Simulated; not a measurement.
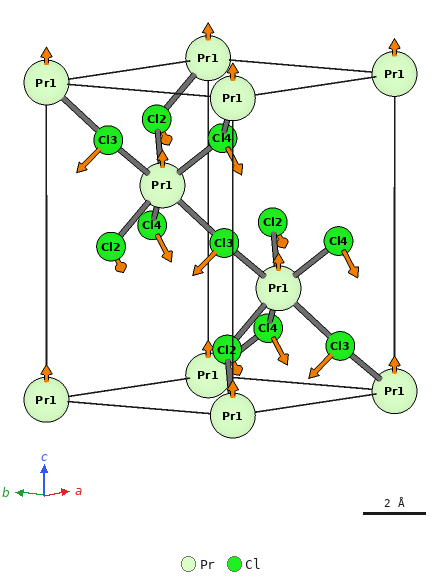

The lowest optical mode of solid PrCl$_{3}$ (a generated structure), space group R32 (No. 155), at the zone centre. Displacements are drawn as orange arrows; their common scale and sign are arbitrary. The picture is a ball-and-stick view of the conventional cell (3 times the calculation's cell), seen from a free direction. Lengths and directions refer to the drawn axes.

All numbers below come from an electronic-structure code, DFT PBE, scalar-relativistic, plane waves, PAW; 4f electrons in the core of a trivalent norm-conserving potential. (plane-wave cutoff 660 eV; k-point mesh 6 × 6 × 6; occupations fixed; no spin polarisation)

Frequencies are those without the non-analytic (LO–TO) term.

Q: Is the structure stable against all modes at this point?

A: Yes: this softest mode has a real frequency, and so have all others here. That speaks for this wave vector alone: the rest of the zone wasn't checked in this run. This is the A₂ mode at 9.4 meV, the lowest optical level, infrared-active by symmetry. It mainly bends the Cl–Pr bonds; the kinetic energy is shared as Cl 72 %, Pr 28 %. Its infrared intensity is 2.3 (D/Å)²/amu.

The PBE phonon run behind this took 21 min of wall time on one thread of Intel Xeon at 2.5 GHz (Skylake/Cascade Lake), with a peak memory of 2.2 GiB. Command: `dft run input.yaml --threads 1 --pin off --max-ram 2560MiB --backend cpu --events-out ev --progress --plain --runs-dir out`. The host was shared with other jobs. The program was a development build.
